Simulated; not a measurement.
# HfS2: a closer look at a trial structure, part 2 of 2

Aim: for this structure of HfS2, see whether it has a gap, which orbitals make up the states near it and how charge is shared, tighten the relaxation, compute its phonons and locate the band edges and the effective masses.

DFT PBE, scalar-relativistic, plane waves, PAW.

## Step 5: Phonons on a q mesh

input.yaml reads:

```yaml
crystal:
  lattice:
    - [3.6515094846, 0.0, 0.0]
    - [-1.8257547423, 3.1622999759, 0.0]
    - [0.0, 0.0, 29.873785]
  atoms:
    - { symbol: Hf, position: [0.0, 0.0, 0.3012673333] }
    - { symbol: S, position: [0.6666666667, 0.3333333333, 0.2528468034] }
    - { symbol: S, position: [0.3333333333, 0.6666666667, 0.3496878632] }
  periodic: [true, true, false]
basis:
  ecutwfc: 420
kpoints:
  mp_grid: { grid: [12, 12, 1] }
hamiltonian:
  xc: pbe
scf:
  occupations: { method: fixed }
output:
  eigenvalues: true
phonons:
  method: dfpt
  eigenvectors: true
  qmesh: [3, 3, 1]
  temperatures: { t_max: 1000, t_step: 100 }
  qpath:
    path:
      - [[0.0, 0.0, 0.0], [0.5, 0.0, 0.0], [0.33333333, 0.33333333, 0.0], [0.0, 0.0, 0.0], [0.0, 0.0, 0.5], [0.5, 0.0, 0.5], [0.33333333, 0.33333333, 0.5], [0.0, 0.0, 0.5]]
      - [[0.5, 0.0, 0.5], [0.5, 0.0, 0.0]]
      - [[0.33333333, 0.33333333, 0.5], [0.33333333, 0.33333333, 0.0]]
    npoints: 8
```

Launch:

```
$ dft run input.yaml --threads 1 --pin off --max-ram 3072MiB --backend cpu --events-out ev --progress --plain --runs-dir out
```

Log:

```text
Warning: crystal.symmetry: narrowed to the stabiliser of the run's FFT grids — unitary ops 12 → 6. A phonons.method: dfpt run fills in the rows of the dynamical matrix that it does not solve by its symmetry operations, which is exact only for operations that map its FFT grids onto themselves: filled in by any other, the frequencies could depend on the order in which like atoms are typed, or, by more than the grids' own error, on where the crystal sits among the grids' points. Excluded: 6 operations. The run can therefore solve more perturbations, solve them on more k-points, or both, and cost more. For want of the inversions among the excluded, the run solves 1 more atom at a wavevector off the zone centre, unless another operation that is kept relates them there. What has been solved is averaged at the end over the group as it would stand without this narrowing, so modes that an excluded operation of that group ties stay degenerate at the zone centre, at a listed wavevector and on phonons.qmesh. The frequencies solved at two wavevectors that only an excluded operation relates can part slightly; on phonons.qmesh the dispersion is of the mean of their matrices. The dense grid has 25×25×200 points. For the translation: 6 operations, by (0, 0, 0.60253467) in fractions of the vectors along which the grid is laid, which is no whole number of grid spacings to 0.0001 of a spacing. Where that is a fraction whose denominator has no prime factor over 5 and divides a length that a grid can have (4096 at the most), another basis.ecutrho_ratio of 4 or more, another basis.ecutwfc, or accuracy: high, or medium where the input is at high, can give a grid that fits it (a half needs an even number of points, a quarter a multiple of four); the run can then solve fewer perturbations, or solve them on fewer k-points, but it stands on another grid, and a grid that fits is not thereby better converged. Where it is not, no grid fits. A small offset from such a fraction is changed by typing the atoms to more digits, or about another origin; another origin leaves a centring's translation as it is, and the part of a screw's or a glide's along its axis or plane. phonons.method: fd is no sure way round: it reduces its displacements by the same operations, its group is not narrowed and it draws no notice of that. dft run --dry-run shows the grid and draws this notice; the count of symmetry operations that it prints for the crystal is that of the run's own SCF. More: phonons.method in the input reference, under Limitations
Warning: RAYON_NUM_THREADS=1 ignored (pool sized by the plan → 1); use --threads N
Engine: dft, aarch64-unknown-linux-gnu
Pseudopotentials: kind: paw
Pseudopotential: Hf, paw, valence charge 26, recommended cutoff 420 eV (normal), Hf.paw
Pseudopotential: S, paw, valence charge 6, recommended cutoff 420 eV (normal), S.paw
Functional definition: PBE
  parameter kappa = 0.804
  parameter beta = 0.06672455060314922
  exchange = pbe_x(kappa = kappa, mu = beta*pi^2/3)
  correlation = pbe_c(beta = beta)
Crystal: 3 atoms, lattice volume = 344.958 Å³
Basis set: ecut = 420 eV, 6663 PW (Γ), exchange–correlation on 50×50×400 points (8 copies of the dense FFT grid, shifted against one another)
Bands: 23, of which v1, the nominal top of the filled ones, is band 19 counted from 1 (18 counted from 0)
Symmetry: 12 space group operations
k-points: 19 of 144 (irreducible under 6 space group operations, time reversal used)
Non-local potential: Hf, projectors of the file, l = 0: 3, l = 1: 2, l = 2: 2, l = 3: 3
Non-local potential: S, projectors of the file, l = 0: 2, l = 1: 2, l = 2: 2
PAW form: soft (Blöchl's): semilocal exchange-correlation on the pseudo side does not see the compensation charge
PAW one-centre angular grid: Hf, 590 points (default); XC on 64 Gauss nodes
PAW one-centre angular grid: S, 110 points (default); XC on 64 Gauss nodes
Initial density: superposition of atomic densities (neutral atoms: chi_scale 0, normalization atom), corrected by the library's trained network
Initial wavefunctions: pseudopotential atomic-orbital guess
Functional: x = pbe(κ = 0.804, μ = 0.2195149727645171), c = pbe(β = 0.06672455060314922)
SCF iter   1: F=—  HF=-17530.203231 eV  |F-HF|=—  |Δ(HF+E_count)|=         —  Δρ=7.20e-4  dr2=2.16e-3  ethr=1.77e-3  ⟨swp⟩=7.3  Hψ=2342  notcnv=0  defer=35
preconditioner: auto → none  [insulator: Δε(μ)=1.289 eV  Ē_g=11.678 eV  n_scr=16 (ndim 8)  ℏωp=11.0 eV  f_vac=0.784  ε∞_Penn≈1.9]
SCF iter   2: F=—  HF=-17530.205051 eV  |F-HF|=—  |Δ(HF+E_count)|=   1.82e-3  Δρ=4.10e-4  dr2=8.02e-4  ethr=5.68e-6  ⟨swp⟩=4.1  Hψ=1566  notcnv=0  defer=37
SCF iter   3: F=—  HF=-17530.205338 eV  |F-HF|=—  |Δ(HF+E_count)|=   2.87e-4  Δρ=2.32e-4  dr2=3.98e-4  ethr=2.11e-6  ⟨swp⟩=2.7  Hψ=675  notcnv=0  defer=37
SCF iter   4: F=—  HF=-17530.205498 eV  |F-HF|=—  |Δ(HF+E_count)|=   1.60e-4  Δρ=1.06e-4  dr2=2.00e-5  ethr=1.05e-6  ⟨swp⟩=3.1  Hψ=759  notcnv=0  defer=37
SCF iter   5: F=—  HF=-17530.205647 eV  |F-HF|=—  |Δ(HF+E_count)|=   1.50e-4  Δρ=2.96e-5  dr2=1.74e-6  ethr=5.27e-8  ⟨swp⟩=3.8  Hψ=1048  notcnv=0  defer=37
SCF iter   6: F=—  HF=-17530.205647 eV  |F-HF|=—  |Δ(HF+E_count)|=   4.11e-7  Δρ=7.69e-6  dr2=1.17e-7  ethr=4.58e-9  ⟨swp⟩=3.1  Hψ=827  notcnv=0  defer=37
SCF iter   7: F=—  HF=-17530.205648 eV  |F-HF|=—  |Δ(HF+E_count)|=   1.14e-6  Δρ=9.04e-7  dr2=2.65e-9  ethr=3.09e-10  ⟨swp⟩=3.5  Hψ=917  notcnv=0  defer=37
SCF iter   8: F=—  HF=-17530.205648 eV  |F-HF|=—  |Δ(HF+E_count)|=  5.64e-10  Δρ=2.32e-7  dr2=1.01e-10  ethr=6.97e-12  ⟨swp⟩=2.9  Hψ=996  notcnv=0  defer=37
SCF iter   9: F=—  HF=-17530.205648 eV  |F-HF|=—  |Δ(HF+E_count)|=   3.70e-9  Δρ=7.88e-8  dr2=1.24e-11  ethr=1.00e-12  ⟨swp⟩=22.3  Hψ=4482  notcnv=0
SCF iter  10: F=-17530.205648 eV  HF=-17530.205648 eV  |F-HF|=7.28e-12  |Δ(HF+E_count)|=  3.64e-12  Δρ=1.84e-8  dr2=6.41e-13  ethr=1.00e-12  ⟨swp⟩=7.2  Hψ=2291  notcnv=0
SCF 1 converged in 10 iterations: F = -17530.205648 eV  dr2 = 6.41e-13
NSCF: frozen V_eff on 19 k-points
NSCF: frozen V_eff on 43 k-points
DFPT response loops at q = (0, 0, 0) (fractional): preconditioner auto → none (the input reference at scf.mixing.eps_inf says where Resta's filter doesn't serve); β = 0.50; Broyden in place of MSR1
NSCF: frozen V_eff on 156 k-points
DFPT response loops at q = (0, 0.3333333333333333, 0) (fractional): mixed as the last ones told, above
NSCF: frozen V_eff on 156 k-points
DFPT response loops at q = (0.3333333333333333, 0.3333333333333333, 0) (fractional): mixed as the last ones told, above
SCF converged after 10 iterations
Free energy (F): -17530.205648 eV
Harris-Foulkes:  -17530.205648 eV  (|F-HF|=7.28e-12)
Internal energy: -17530.205648 eV  (E = F + TS)
E sigma→0 (E₀):  -17530.205648 eV
Fermi energy:    -6.405403 eV
--- Per-component energies (eV) ---
  E_band       = -791.463069
  E_kinetic    = 633.012862
  E_local      = -78490.050548  (includes V_loc(G=0)·N_el)
  E_nonlocal   = -1187.008676
  E_hartree    = 38638.504853
  E_xc         = -493.554037
  E_vxc        = -440.029294  (∫ρ·V_xc dr)
  E_paw        = -8127.196432  (= ΣΔE_a)
  E_vpaw       = 1415.602804  (= ΣTr[D̂ρ^β])
  E_aug_tail   = 0.000002  (compensation charges beyond the density's cutoff)
  E_ewald      = 31496.086328
  E_smearing   = -0.000000  (= −TS)
  E_closure    = 0.000000  (closes the sum)
  Σ components = -17530.205648   (vs F -17530.205648, Δ=0.00e0)
--- Band table (eV; the first three rows and the last of 19) ---
  k-point 0: bands = ["-68.3521", "-37.0247", "-36.9175", "-36.9175", "-19.1765", "-18.4707", "-18.3139", "-18.2925", "-18.2925", "-18.2865", "-18.2865", "-18.2733", "-17.6175", "-10.3967", "-9.0033", "-9.0033", "-7.2344", "-6.4054", "-6.4054", "-4.3320", "-4.3320", "-3.5873", "-1.0917"]
  k-point 1: bands = ["-68.3517", "-37.0223", "-36.9298", "-36.9203", "-19.1027", "-18.4640", "-18.3132", "-18.2917", "-18.2889", "-18.2866", "-18.2862", "-18.2748", "-17.6293", "-10.3100", "-9.1707", "-8.9614", "-7.0746", "-6.9033", "-6.6007", "-4.3041", "-4.0861", "-3.4300", "-1.1627"]
  k-point 2: bands = ["-68.3507", "-37.0159", "-36.9633", "-36.9278", "-18.9013", "-18.4443", "-18.3114", "-18.2899", "-18.2894", "-18.2871", "-18.2786", "-18.2678", "-17.6620", "-10.0791", "-9.4697", "-8.8579", "-7.8820", "-6.9755", "-6.8517", "-4.4519", "-3.5771", "-3.0723", "-1.5210"]
  k-point 18: bands = ["-68.3455", "-37.0423", "-37.0423", "-36.9850", "-18.3671", "-18.3671", "-18.3032", "-18.2977", "-18.2941", "-18.2941", "-18.2769", "-17.6669", "-17.6669", "-10.0903", "-9.7749", "-9.7749", "-8.2151", "-8.2151", "-8.1466", "-3.6212", "-2.7796", "-2.7796", "-0.5006"]
--- Phonons (Γ-DFPT): 6 representative perturbations + reference (Σ response iterations 32) ---
  ASR residual: 9.903e-5 → 0.000e0 eV/Å²; symmetrization residual: 9.395e-7 eV/Å²
  The last average, over the group as it would stand without the narrowing to the FFT grids, took up to 5.797e-7 eV/Å² of the zone centre's force constants
  ASR residual per site (eV/Å²): 6.26e-6 8.93e-5 9.90e-5
  Γ frequencies (cm⁻¹): 0.00 0.00 0.00 142.03 142.03 249.95 249.95 313.13 314.15
--- Phonons (arbitrary-q DFPT): 3 irreducible q on the 3×3×1 mesh ---
  q = [0.0000, 0.0000, 0.0000] (star 1, of the zone-centre solve; hermiticity 1.10e-7, symmetrization 8.45e-12, taken by the last average 3.41e-8): -0.00 0.00 0.00 142.03 142.03 249.95 249.95 313.13 314.15
  q = [0.0000, 0.3333, 0.0000] (star 6, 9 solved perturbations on 78 of 144 k-point pairs; hermiticity 4.15e-7, symmetrization 1.76e-10, taken by the last average 4.21e-7): 47.62 68.80 127.98 190.37 240.83 241.17 280.04 296.21 317.32
  q = [0.3333, 0.3333, 0.0000] (star 2, 6 solved perturbations in 327 linear systems a pass and spin channel, the states on 78 of 144 k-point pairs; hermiticity 1.90e-7, symmetrization 3.32e-8, taken by the last average 7.56e-8): 49.26 129.86 129.86 234.89 243.49 243.49 285.72 285.72 313.16
  sum rule: each row above includes the acoustic sum rule's correction from the zone centre's row sums; it moved no ω² by more than (0.92 cm⁻¹)²
  mesh force constants: q→R imaginary residual 0.00e0; ASR residual 9.903e-5 → 0.000e0 eV/Å²; symmetrization residual 7.105e-15 eV/Å²
  interpolated dispersion: 75 rows × 9 modes
  density of states and harmonic sums: on the 21×21×1 q-mesh, interpolated from the force constants of a 3×3×1 supercell (no non-analytic term)
  largest difference from the sums on the solved wave vectors: F 9.68e-2 eV, S 1.25e-4 and C_V 2.81e-5 eV/K
  zero-point energy: 0.111402 eV/cell   skipped modes (ω ≤ 0): 3   left out of the sums: 7.56e-4 of the cell's modes: C_V's classical limit lies that fraction below 3 k_B per atom; for a crystal, a wire or a layer, F and S can be off by more, and a phonons.interpolated_qmesh denser along its periods is the remedy for the sampling
```

Wall time 20 min (1 thread of Arm Neoverse V2, shared host); peak memory 1.8 GiB.

From phbands.tsv, interpolated from the 3×3×1 mesh, the frequencies at the labelled points (cm⁻¹; i: imaginary):

```
point                         frequencies
    M   50 74 152 196 242 250 270 293 342
    K  49 130 130 235 244 244 286 286 313
    A    ≈0 ≈0 ≈0 142 142 250 250 313 314
    L   50 74 152 196 242 250 270 293 342
    H  49 130 130 235 244 244 286 286 313
```

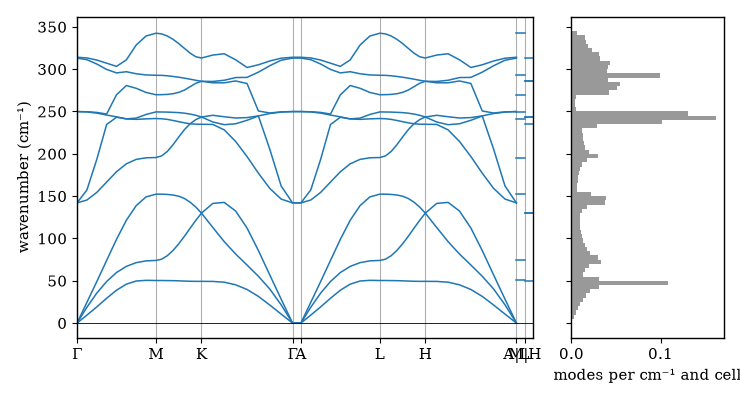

Phonon dispersion and density of states; imaginary frequencies are drawn below zero.

phthermo.tsv, divided by the number of atoms:

| T (K) | F_vib (meV) | S (k_B) | C_V (k_B) |
| --- | --- | --- | --- |
| 0 | 37.1 | 0.00 | 0.00 |
| 100 | 32.2 | 1.34 | 1.60 |
| 200 | 14.2 | 2.77 | 2.47 |
| 300 | -14.5 | 3.83 | 2.74 |
| 400 | -51.1 | 4.64 | 2.85 |
| 500 | -93.9 | 5.28 | 2.90 |
| 600 | -141.7 | 5.81 | 2.93 |
| 700 | -193.8 | 6.26 | 2.95 |
| 800 | -249.5 | 6.66 | 2.96 |
| 900 | -308.4 | 7.01 | 2.97 |
| 1000 | -370.1 | 7.32 | 2.97 |

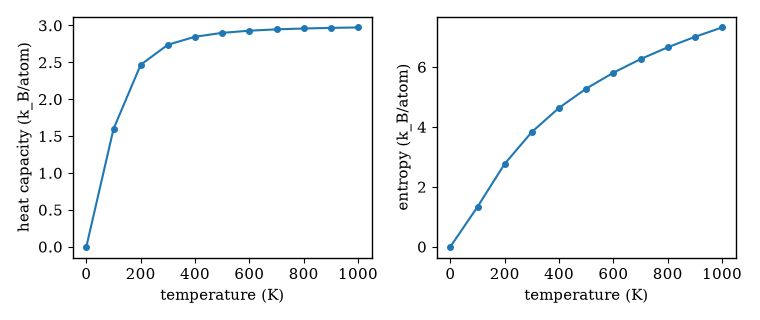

Harmonic heat capacity and entropy; the classical limit of the heat capacity is 3 k_B.

## Step 6: Band edges anywhere in the zone

input.yaml reads:

```yaml
crystal:
  lattice:
    - [3.6517557319, 0.0, 0.0]
    - [-1.8258778659, 3.1625132322, 0.0]
    - [0.0, 0.0, 29.873785]
  atoms:
    - { symbol: Hf, position: [0.0, 0.0, 0.3012673333] }
    - { symbol: S, position: [0.6666666667, 0.3333333333, 0.2528438333] }
    - { symbol: S, position: [0.3333333333, 0.6666666667, 0.3496908333] }
basis:
  ecutwfc: 420
kpoints:
  mp_grid: { grid: [12, 12, 1] }
  band_path: { path: [VBM, CBM], npoints: 2 }
hamiltonian:
  xc: pbe
scf:
  occupations: { method: gaussian, width: 0.02 }
output:
  forces: false
  stress: false
  eigenvalues: true
checkpoint:
  read: start.run
  write: ck
  compress: false
  write_wavefunctions: false
  write_every: 100000
```

Launch:

```
$ dft run input.yaml --threads 1 --pin off --max-ram 3072MiB --backend cpu --events-out ev --progress --plain --runs-dir out
```

Log:

```text
Error: checkpoint.read: <dir> was produced by a different calculation or on another build or machine — 1 mismatch(es) this run refuses; fix the input where a key sets what differs; a run that converges its own density can drop the seed; a resumed run is run again into a new directory:
  1. which lattice vectors repeat differs (saved: a slab whose third vector does not repeat, current: a crystal): the saved density was converged under other Coulomb terms
```

Wall time 0.09 s (1 thread of Arm Neoverse V2, shared host); peak memory 0.1 GiB.

start.run is the saved state of the run that this one goes on from.

The input was turned down before any cycle.

## Step 7: What came out

This closing draws on all 2 parts.

| quantity | value |
| --- | --- |
| gap | 1.31 eV, indirect on the path |
| Bader charges | Hf +2.15, S -1.07 e |
| highest frequency on the q mesh (Γ without the LO field) | 317 cm⁻¹ |
| zero-point energy | 37.1 meV/atom |
| S and C_V at 300 K | 3.83 and 2.74 k_B/atom |

What this shows: The gap is 1.31 eV, with the valence top at Γ and the conduction bottom at M on the path. Of the projected weight, the top eV of the valence band is S 3p (93 %), and the lowest eV of the conduction band Hf 5d (77 %). By Bader's charges (2.1 e at most) the bonding is polar. No mode on the 3×3×1 mesh is imaginary. At 300 K the heat capacity has reached 91 % of the Dulong–Petit value, so most modes are already excited. These runs have no spin-orbit coupling; with Hf it would split and shift bands.
